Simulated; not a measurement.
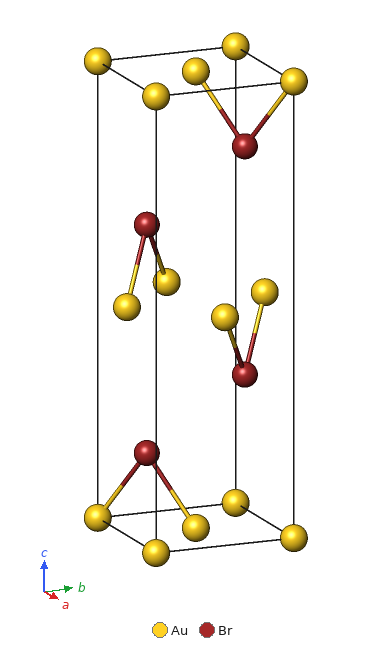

A ball-and-stick rendering, viewed slightly off an axis. The edges of the simulation cell are marked.

```
CELL_PARAMETERS angstrom
4.04037 0.00000 0.00000
0.00000 4.04037 0.00000
0.00000 0.00000 12.75270
ATOMIC_POSITIONS crystal
Au 0.00000 0.00000 0.00000
Au 0.50000 0.00000 0.50000
Au 0.50000 0.50000 0.00000
Au 0.00000 0.50000 0.50000
Br 0.25000 0.25000 0.15300
Br 0.25000 0.25000 0.65300
Br 0.75000 0.75000 0.34700
Br 0.75000 0.75000 0.84700
```

Electronic-structure method: DFT, PAW plane waves, r2SCAN. Parameters: plane-wave cutoff 500 eV, a 6×6×2 mesh of k-points, Fermi-Dirac smearing of 0.1 eV, no spin polarisation.

**What charge does Bader's analysis assign to each element?**

Au +0.20 e; Br -0.20 e. Little charge moves, as in a metallic or covalent solid.

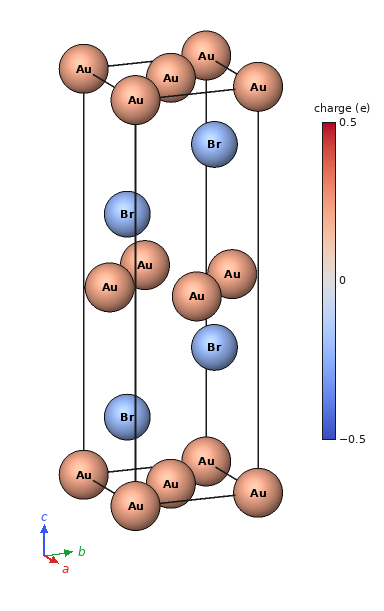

The atoms coloured by those charges.

Provenance: a generated cell, made by putting these elements into a known structure type (the compound may or may not exist in this form); not relaxed. An electronic-structure calculation with the program was run on it.

At this level of theory the cell isn't at rest (compressed, at 6 GPa and force components up to 1.2 eV/Å), so its distances can differ from those at equilibrium, the more so the softer the solid.

Time and hardware: the run behind this (8 atoms in its input) took 2.4 min on one thread (processor not recorded). The program was a development build.
